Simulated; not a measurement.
## Run report: La5O, geometry relaxation (part 2 of 2)

La5O (F-43m, 6 atoms in the cell); DFT PBE, scalar-relativistic, plane waves, PAW, no spin polarisation; cutoff 420 eV, 8×8×8 k-mesh, Gaussian smearing of 0.1 eV. The structure was made by a generator, so it may or may not be a known phase.

Geometry of the input (Å; fractional positions):
```
0.0000  4.6400  4.6400
4.6400  0.0000  4.6400
4.6400  4.6400  0.0000
La 0.3759  0.3759  0.8723
La 0.3759  0.8723  0.3759
La 0.8723  0.3759  0.3759
La 0.3759  0.3759  0.3759
La 0.7500  0.7500  0.7500
O  0.0000  0.0000  0.0000
```

```
basis re-selected at this cell: Δ(F+E_penalty+E_count) = +1.024e-3 eV, ΔP = -0.008 GPa vs the last step (what re-selecting the basis moved, of the pressure what is left beyond the Pulay correction that the steps carried, after the strain that the cell walked since its last selection, with what the two solves' SCF thresholds leave and, on support functions, any second-order correction that the steps lacked; it is no measure of the basis error at this ecutwfc). This SCF's stress stands 6.57e-3 GPa from its target on what of the cell is left free (relax.cell.stress_tol is 5.00e-2 GPa) and its largest allowed force component is 5.91e-3 eV/Å (relax.f_tol is 1.00e-2 eV/Å): within both
SCF converged after 6 iterations
Free energy (F): -31812.482672 eV
Harris-Foulkes:  -31812.482672 eV  (|F-HF|=0.00e0)
Internal energy: -31812.422619 eV  (E = F + TS)
E sigma→0 (E₀):  -31812.452645 eV
Entropy (-TS):   -0.060053 eV (-10.009 meV/atom)
Fermi energy:    10.208888 eV
--- Per-component energies (eV) ---
  E_band       = -244.697644
  E_kinetic    = 1144.797149
  E_local      = -2213.075059  (includes V_loc(G=0)·N_el)
  E_nonlocal   = 523.993595
  E_hartree    = 740.705980
  E_xc         = -771.545912
  E_vxc        = -833.688724  (∫ρ·V_xc dr)
  E_paw        = -27237.176426  (= ΣΔE_a)
  E_vpaw       = -348.138734  (= ΣTr[D̂ρ^β])
  E_aug_tail   = 0.002232  (compensation charges beyond the density's cutoff)
  E_ewald      = -4000.124178
  E_smearing   = -0.060053  (= −TS)
  E_closure    = -0.000000  (closes the sum)
  Σ components = -31812.482672   (vs F -31812.482672, Δ=0.00e0)
--- Forces (eV/Å), atoms counted from 1 ---
  atom   1  La     0.00591241     0.00591241    -0.00591241
  atom   2  La     0.00591241    -0.00591241     0.00591241
  atom   3  La    -0.00591241     0.00591241     0.00591241
  atom   4  La    -0.00591241    -0.00591241    -0.00591241
  atom   5  La     0.00000000     0.00000000     0.00000000
  atom   6  O     -0.00000000    -0.00000000    -0.00000000
  max |Σ_I F_I| component: 8.82e-17 eV/Å
--- Stress (GPa, compression-positive) ---
       -0.006569      -0.000000      -0.000000
       -0.000000      -0.006569      -0.000000
       -0.000000       0.000000      -0.006569
  P = ⅓ Tr σ = -0.0066 GPa (-0.066 kbar)
--- Band table (eV; the first three rows and the last of 29) ---
  k-point 0: bands = ["-22.7602", "-22.6017", "-22.1267", "-22.1267", "-22.1267", "-8.2700", "-7.0991", "-7.0991", "-7.0991", "-6.5422", "-6.5422", "-6.2581", "-6.2581", "-6.2581", "-5.3909", "-5.3255", "-5.3255", "-5.3255", "-4.8909", "-4.8909", "-4.8909", "7.6400", "8.1189", "8.3642", "8.3642", "8.3642", "8.9739", "8.9739", "8.9739", "9.9958", "9.9958", "10.6361", "10.6361", "10.6361", "11.5259", "11.6100", "11.6100"]
  k-point 1: bands = ["-22.7478", "-22.5999", "-22.1438", "-22.1268", "-22.1268", "-8.2053", "-7.0714", "-7.0706", "-7.0706", "-6.5443", "-6.5443", "-6.2689", "-6.2351", "-6.2351", "-5.3917", "-5.3755", "-5.3755", "-5.3253", "-5.0196", "-4.9084", "-4.9084", "7.7601", "8.0317", "8.3939", "8.3939", "8.6053", "9.0792", "9.0792", "9.1057", "10.0527", "10.0527", "10.4752", "10.5693", "10.5693", "11.4173", "11.5408", "11.5408"]
  k-point 2: bands = ["-22.7164", "-22.5929", "-22.1892", "-22.1272", "-22.1272", "-8.0392", "-7.0066", "-7.0066", "-6.9766", "-6.5184", "-6.5184", "-6.2942", "-6.1868", "-6.1868", "-5.5237", "-5.5237", "-5.4435", "-5.3248", "-5.3154", "-4.9410", "-4.9410", "7.8983", "8.1658", "8.4776", "8.4776", "9.0648", "9.3180", "9.3180", "9.3813", "10.1316", "10.1316", "10.2299", "10.5543", "10.5543", "11.1529", "11.3952", "11.3952"]
  k-point 28: bands = ["-22.6626", "-22.4820", "-22.3707", "-22.1287", "-22.1272", "-7.2873", "-7.1129", "-6.7924", "-6.6410", "-6.4835", "-6.4791", "-6.3947", "-6.0920", "-6.0429", "-6.0234", "-5.8717", "-5.6023", "-5.5839", "-5.3662", "-5.2175", "-5.2101", "8.4054", "8.6109", "8.6636", "9.3928", "9.5488", "9.5709", "9.8383", "10.0352", "10.0932", "10.1068", "10.3570", "10.3876", "10.7047", "11.0784", "11.2010", "11.4548"]
--- Relaxed structure (3 steps of the walk, 3 accepted, 1 SCFs on fresh bases) ---
  F+E_penalty+E_count = -31812.48267179 eV   max|allowed force component| = 5.912e-3 eV/Å   (the final SCF, on the basis selected at the relaxed cell)
  cell:  # Å, volume = 197.0228 Å³
    - [-8.6621324559225e-34, 4.6184422082564245, 4.6184422082564245]
    - [4.6184422082564245, -3.7196215840137806e-33, 4.6184422082564245]
    - [4.6184422082564245, 4.6184422082564245, -2.4457785757898835e-33]
  atoms:
    - { symbol: La, position: [0.37763973187733035, 0.37763973187733035, 0.8670808043680089] }
    - { symbol: La, position: [0.37763973187733035, 0.8670808043680089, 0.37763973187733035] }
    - { symbol: La, position: [0.8670808043680089, 0.37763973187733035, 0.37763973187733035] }
    - { symbol: La, position: [0.37763973187733035, 0.37763973187733035, 0.37763973187733035] }
    - { symbol: La, position: [0.75, 0.75, 0.75] }
    - { symbol: O, position: [-1.2462192449977706e-19, 0.0, 6.23109622498887e-20] }
```

### Trajectory as extended XYZ (Å, eV, eV/Å), 4 frames, from step=1 to step=4
```
6
Lattice="0.0000 4.6400 4.6400 4.6400 0.0000 4.6400 4.6400 4.6400 0.0000" Properties=species:S:1:pos:R:3:forces:R:3 step=1 energy=-31812.47386 pressure_GPa=-0.32
La    5.7917    5.7917    3.4882   -0.0630  -0.0630   0.0630
La    5.7917    3.4882    5.7917   -0.0630   0.0630  -0.0630
La    3.4882    5.7917    5.7917    0.0630  -0.0630  -0.0630
La    3.4882    3.4882    3.4882    0.0630   0.0630   0.0630
La    6.9599    6.9599    6.9599    0.0000   0.0000   0.0000
O     0.0000    0.0000    0.0000    0.0000   0.0000   0.0000
6
Lattice="0.0000 4.6247 4.6247 4.6247 0.0000 4.6247 4.6247 4.6247 0.0000" Properties=species:S:1:pos:R:3:forces:R:3 step=2 energy=-31812.48186 pressure_GPa=-0.10
La    5.7645    5.7645    3.4849   -0.0311  -0.0311   0.0311
La    5.7645    3.4849    5.7645   -0.0311   0.0311  -0.0311
La    3.4849    5.7645    5.7645    0.0311  -0.0311  -0.0311
La    3.4849    3.4849    3.4849    0.0311   0.0311   0.0311
La    6.9370    6.9370    6.9370    0.0000   0.0000   0.0000
O     0.0000    0.0000    0.0000    0.0000   0.0000   0.0000
6
Lattice="0.0000 4.6184 4.6184 4.6184 0.0000 4.6184 4.6184 4.6184 0.0000" Properties=species:S:1:pos:R:3:forces:R:3 step=3 energy=-31812.48370 pressure_GPa=0.00
La    5.7487    5.7487    3.4882    0.0060   0.0060  -0.0060
La    5.7487    3.4882    5.7487    0.0060  -0.0060   0.0060
La    3.4882    5.7487    5.7487   -0.0060   0.0060   0.0060
La    3.4882    3.4882    3.4882   -0.0060  -0.0060  -0.0060
La    6.9277    6.9277    6.9277    0.0000   0.0000   0.0000
O     0.0000    0.0000    0.0000    0.0000   0.0000   0.0000
6
Lattice="0.0000 4.6184 4.6184 4.6184 0.0000 4.6184 4.6184 4.6184 0.0000" Properties=species:S:1:pos:R:3:forces:R:3 step=4 energy=-31812.48267 pressure_GPa=-0.01
La    5.7487    5.7487    3.4882    0.0059   0.0059  -0.0059
La    5.7487    3.4882    5.7487    0.0059  -0.0059   0.0059
La    3.4882    5.7487    5.7487   -0.0059   0.0059   0.0059
La    3.4882    3.4882    3.4882   -0.0059  -0.0059  -0.0059
La    6.9277    6.9277    6.9277    0.0000   0.0000   0.0000
O     0.0000    0.0000    0.0000    0.0000   0.0000   0.0000
```

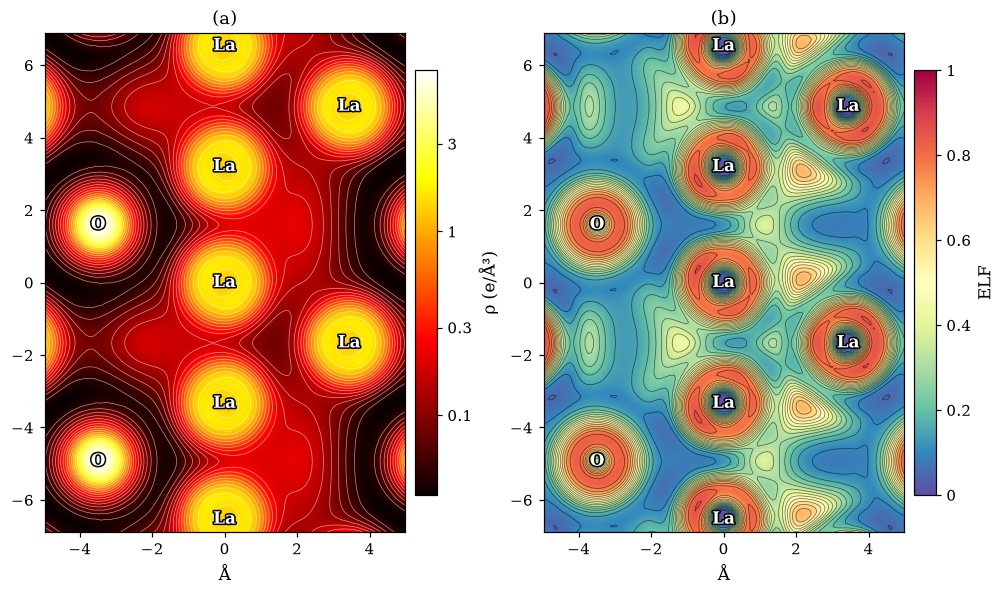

Figure 1. (a) valence electron density; (b) ELF on the (011) plane of the conventional cell. Atoms in the plane: La and O. Away from the nuclei the density in this plane falls to 0.04 e/Å³ at its lowest.The strong features right at La lie inside the PAW spheres (semicore, d or f shells) and say nothing about bonding. The plotted fields are those of the smooth pseudo-waves, so they aren't physical inside the PAW spheres.

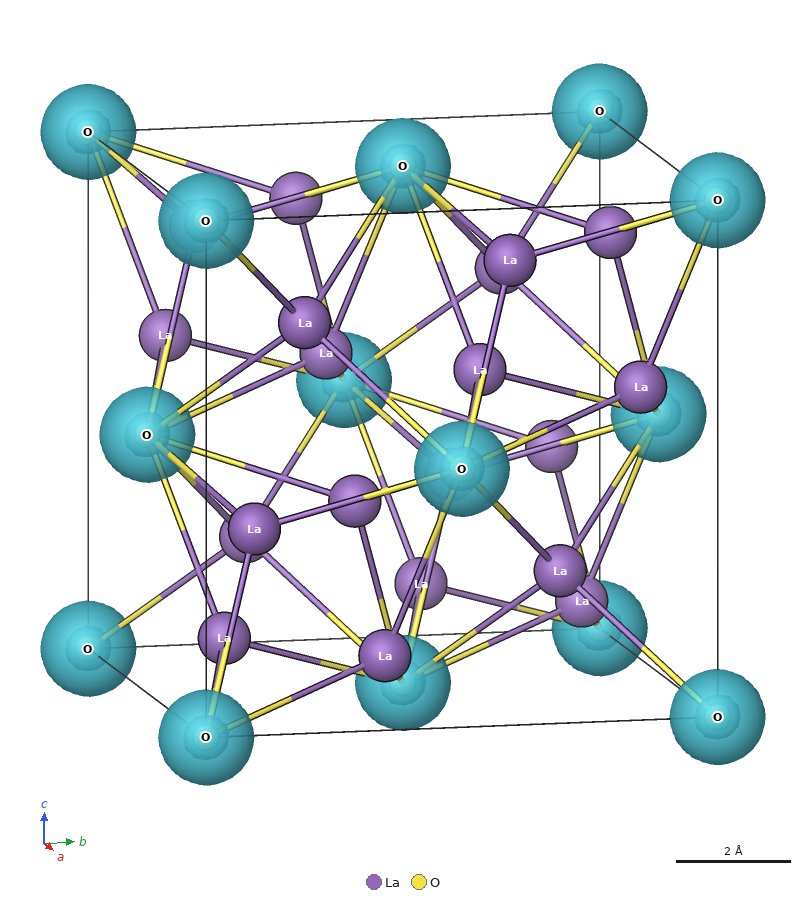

Figure 2. Isosurface of the electron localisation function at 0.75 (cyan), seen slightly off an axis. Only the valence region is drawn (cores and ρ < 0.01 e/Å³ removed). Sticks mark near contacts. The outline is the cell set on symmetry axes.

The PBE cell relaxation behind this (6 atoms in its input) took 3.2 min of wall time on one thread of Intel Xeon at 2.5 GHz (Skylake/Cascade Lake), with a peak memory of 0.53 GiB. Launch command: `dft run input.yaml --threads 1 --pin off --max-ram 2560MiB --backend cpu --events-out ev --progress --plain --runs-dir out`. The host was shared, so the time is rough. The program was a development build.
